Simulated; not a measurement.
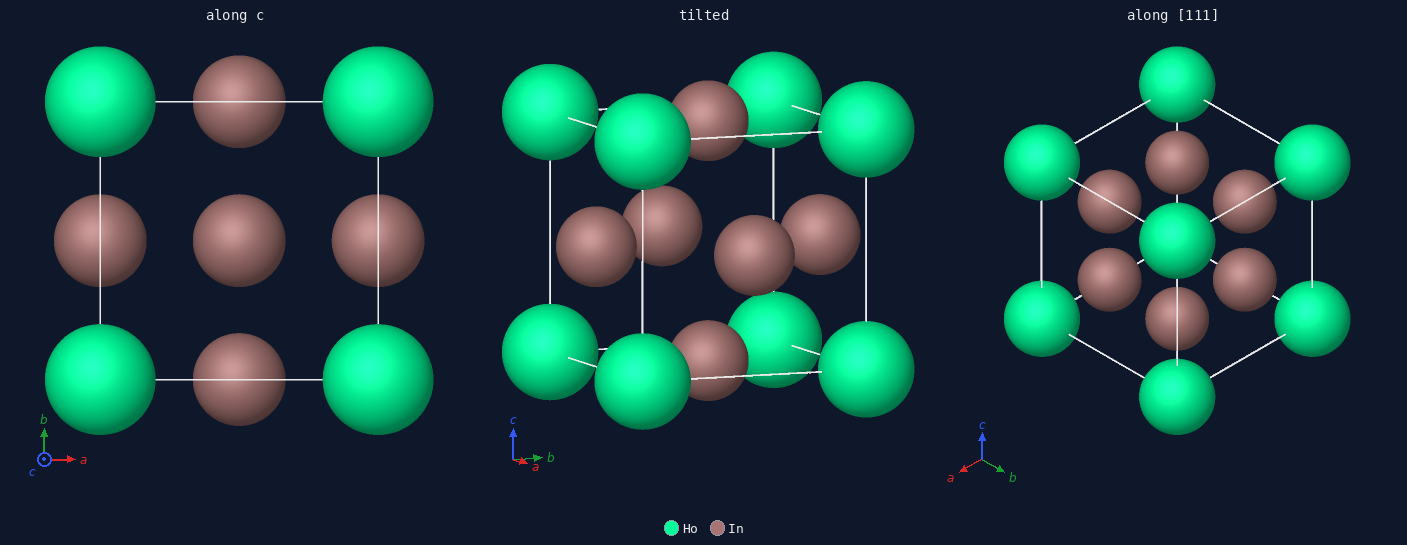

Crystal structure, spheres-only style, seen along the c axis, slightly off an axis and along [111]. The parallelepiped is the conventional unit cell.

Cell constants: a = 4.642 Å, b = 4.642 Å, c = 4.642 Å, α = 90.00°, β = 90.00°, γ = 90.00°.

Determine the stoichiometry.

HoIn₃. The cell holds 1 Ho, 3 In, counting shared atoms by their share.

Space group?

Pm-3m (No. 221), with Ho on 1a and In on 3c.

Give the prototype.

Cu₃Au (L1₂) type.

Its origin is a structure type known for this compound. The cell was then strained or its atoms displaced on purpose. A calculation with the program used it as input.

Timing: the PBE single point behind this needed 1.8 min (wall time) on 2 threads of Intel Xeon Platinum 8259CL (Skylake/Cascade Lake). Shared host; development build.
